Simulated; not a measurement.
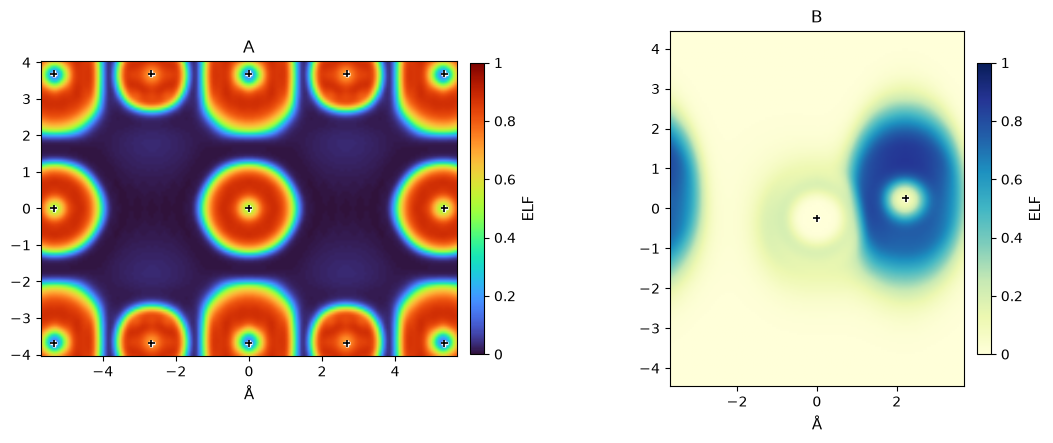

The ELF of 2 systems, each on a plane through atoms (crosses mark nuclei in the plane).

Method: DFT, r2SCAN, plane waves, PAW.

System 1: ZnSe (slab), the (110) plane of the calculation cell, a cut from vacuum to vacuum. Started from the honeycomb monolayer prototype, which need not be the ambient phase; changed on purpose from its base cell (hydrostatic strain -5.0%).

```xyz
2
Lattice="3.8516 0.0000 0.0000 -1.9258 3.3356 0.0000 0.0000 0.0000 24.6000" Properties=species:S:1:pos:R:3 pbc="T T T"
Zn    0.0000    2.2237    7.9475
Se    1.9258    1.1118    8.4526
```

System 2: KCaCl₃, the (101̄) plane of the conventional cell. Space group P4/mmm; started from the cubic perovskite prototype, which need not be the ambient phase; changed on purpose from its base cell (uniaxial x strain -5.0%).

```yaml
crystal:
  lattice:
    - [0.00000, 5.34932, 0.00000]
    - [0.00000, 0.00000, 5.34932]
    - [5.08186, 0.00000, 0.00000]
  atoms:
    - { symbol: K, position: [0.00000, 0.00000, 0.00000] }
    - { symbol: Ca, position: [0.50000, 0.50000, 0.50000] }
    - { symbol: Cl, position: [0.50000, 0.00000, 0.50000] }
    - { symbol: Cl, position: [0.00000, 0.50000, 0.50000] }
    - { symbol: Cl, position: [0.50000, 0.50000, 0.00000] }
```

**Match each panel to its system.**

Panel A is system 2, KCaCl₃: the plane holds K, Ca and Cl. K–Cl (3.69 Å): the ELF is about 0.05 at the midpoint; a closed-shell, largely ionic contact. Panel B is system 1, ZnSe: the plane holds Zn and Se. Zn–Se (2.28 Å): the ELF is about 0.60 at the midpoint.

Run times: of two timed runs behind this (r2SCAN single point; inputs of 2 to 5 atoms), the shorter took 7.7 s of wall time and the longer 12 s, on 4 threads of Arm Neoverse V1 or Arm Neoverse V2. Launch command of the longer: `dft run input.yaml --threads 4 --pin off --max-ram 5529MiB --backend cpu --events-out ev --progress --plain --runs-dir out`. The hosts were shared, and the program was a development build.
